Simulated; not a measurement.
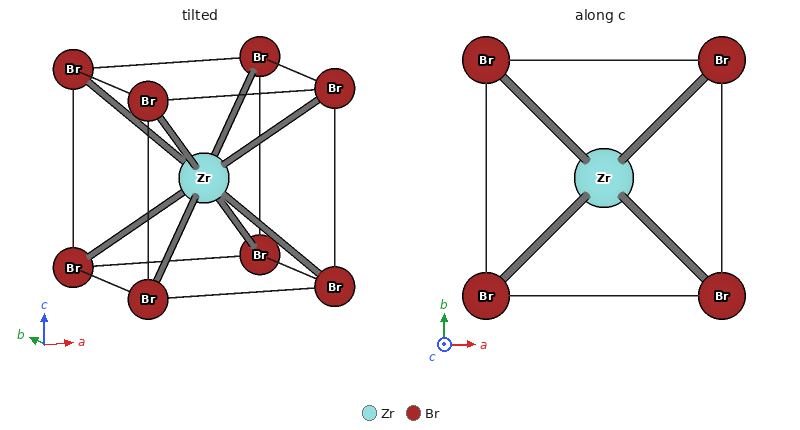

The structure above is drawn in ball-and-stick style and viewed slightly off an axis and along the c axis. The lines enclose the conventional unit cell; boundary atoms appear with their images. Cell: a = 3.44 Å, b = 3.44 Å, c = 3.44 Å, α = 90.00°, β = 90.00°, γ = 90.00°.

The cell started as a structure type filled with these elements by a generator (whether the compound takes this form wasn't checked). Earlier steps of the study may have refined or changed the cell and positions. A calculation with the program used it as input.

### Give a description of the structure.

It has the composition ZrBr. The lattice is primitive cubic and the space group Pm-3m (No. 221). It belongs to the family called caesium chloride (CsCl, B2) type. The cell has 2 atoms, namely 1 Zr, 1 Br. Each Zr has eight Br in a cubic arrangement at about 3.0 Å. Br sits among eight Zr in a cubic arrangement at about 3.0 Å. Some metal-metal contacts may not be counted. The bonds build a three-dimensional framework.

All computed values are from DFT PBE, scalar-relativistic, plane waves, PAW. Settings: a kinetic-energy cutoff of 420 eV, a 16×16×16 sampling of the Brillouin zone, Gaussian smearing of 0.1 eV, no spin polarisation.

### What does the calculation say: metal or gapped?

No gap: in this calculation bands cross the Fermi level.

### How charged are the atoms, by the Bader scheme?

Zr +0.91 e; Br -0.91 e.

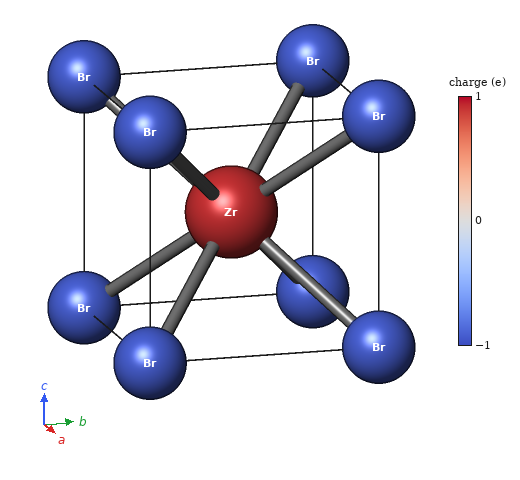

The atoms coloured by those charges. The run's cell of 2 atoms is drawn.

### Is the structure in equilibrium?

Yes. All forces vanish to within 0.01 eV/Å. The pressure is 0.0 GPa, close to zero.

Time and hardware: the PBE single point behind this (2 atoms in its input) needed 13 s of wall time on one thread of Intel Xeon 6975P-C (Granite Rapids), with a peak memory of 0.44 GiB. The command was `dft run input.yaml --threads 1 --pin off --max-ram 2048MiB --backend cpu --events-out ev --progress --plain --runs-dir out`. The host was shared, and the program was a development build.
